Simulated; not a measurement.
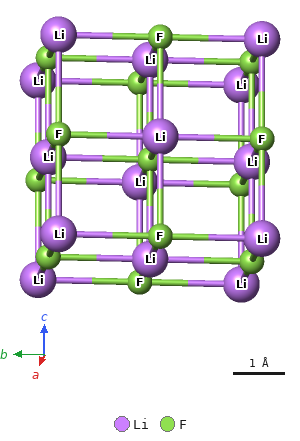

Lattice vibrations of crystalline LiF (a generated structure), space group Fm-3m (No. 225), at the zone centre. The picture is a ball-and-stick view of the conventional cell (4 times the calculation's cell), seen from a free direction. Lengths and directions refer to the drawn axes.

The calculation used DFT PBE, scalar-relativistic, plane waves, PAW. (plane-wave cutoff 420 eV; k-point mesh 12 × 12 × 12; occupations fixed; no spin polarisation)

Frequencies are those without the non-analytic (LO–TO) term.

Q: Which optical modes does it have, at what frequencies, and is it stable there?

A: The calculation's cell holds 2 atoms, so there are 3 optical modes, in 1 level. The optical modes span T₁u. No level is unstable.

```
level  symmetry  frequency (cm⁻¹)         activity
    1       T₁u               266  infrared-active
```

The displacement patterns (one member of each degenerate set):

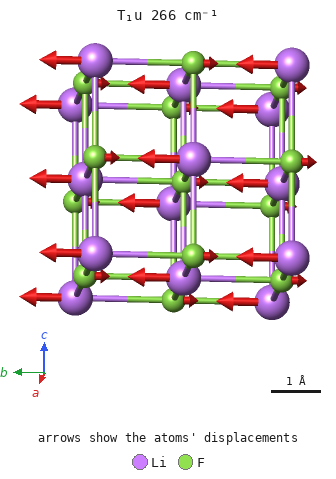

Timing: the PBE phonon run behind this needed 2.6 min of wall time on one thread of Arm Neoverse V1, with a peak memory of 0.85 GiB. Command: `dft run input.yaml --threads 1 --pin off --max-ram 2560MiB --backend cpu --events-out ev --progress --plain --runs-dir out`. The host was shared, so the time is rough. The program was a development build.
